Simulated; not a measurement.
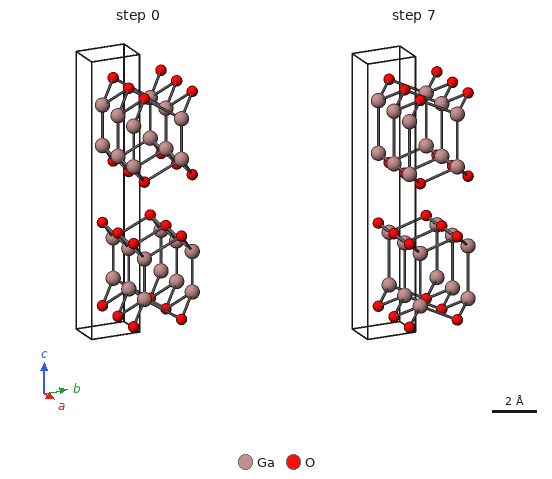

The structure of a crystal of GaO (a generated structure, set up in P6_3/mmc) (coarse preliminary run) before (left) and after (right) a relaxation, at one scale.

Style: ball-and-stick. Shown: the cell of the calculation, repeated 3 × 2 × 1 with one cell outlined, slightly off an axis.

Level of theory: DFT PBEsol, scalar-relativistic, plane waves, PAW.

Input file:
```yaml
crystal:
  lattice:
    - [3.074007657, 0.0, 0.0]
    - [-1.5370038285, 2.6621687224, 0.0]
    - [0.0, 0.0, 13.077261157]
  atoms:
    - { symbol: Ga, position: [0.3333333333, 0.6666666667, 0.177] }
    - { symbol: Ga, position: [0.6666666667, 0.3333333333, 0.677] }
    - { symbol: Ga, position: [0.3333333333, 0.6666666667, 0.323] }
    - { symbol: Ga, position: [0.6666666667, 0.3333333333, 0.823] }
    - { symbol: O, position: [0.3333333333, 0.6666666667, 0.6] }
    - { symbol: O, position: [0.6666666667, 0.3333333333, 0.1] }
    - { symbol: O, position: [0.3333333333, 0.6666666667, 0.9] }
    - { symbol: O, position: [0.6666666667, 0.3333333333, 0.4] }
basis:
  ecutwfc: 420
kpoints:
  mp_grid: { grid: [6, 6, 2] }
hamiltonian:
  xc: pbesol
scf:
  occupations: { method: gaussian, width: 0.1 }
output:
  forces: true
  stress: true
  eigenvalues: true
relax:
  adjacent_minimum: "off"
  f_tol: 0.05
  max_steps: 80
  cell: { stress_tol: 0.5 }
```

Command:
```bash
dft run input.yaml --threads 4 --pin off --max-ram 12288MiB --backend cpu --events-out ev --progress --plain --runs-dir out
```

**Summarise the run.**

The largest moves relative to the cell, 0.29 Å, are those of Ga1, Ga2, Ga3 and Ga4. Ga2 goes along −c. By element the largest moves are Ga 0.29 Å, O 0.01 Å. The volume changes by −1.1 %, with a = b 3.074 → 3.069 Å (−0.2 %), c 13.077 → 12.977 Å (−0.8 %). Near-neighbour distances that change, for instance: Ga1–Ga3 1.909 → 2.480 Å, Ga1–O6 2.041 → 1.913 Å. Among the angles between lasting bonds that change: O6–Ga1–O6 97.7° → 106.7°, Ga1–O6–Ga1 97.7° → 106.7°, Ga3–Ga1–O6 119.6° → 112.1°. The space group stays P6_3/mmc (No. 194). After 6 accepted moves (7 points after the start) the energy has fallen by 725 meV per atom. Largest force component: 13 eV/Å at the start, 0.022 eV/Å at the end. Pressure: 6.11 GPa at the start and −0.23 GPa at the end. At 1 point the geometry stayed and the basis and grid were re-selected for the new cell (energy shift of 0.5 meV per atom at most each time).

Limits of the set-up: without a dispersion correction the spacing of layers or molecules that only dispersion holds together is unreliable.
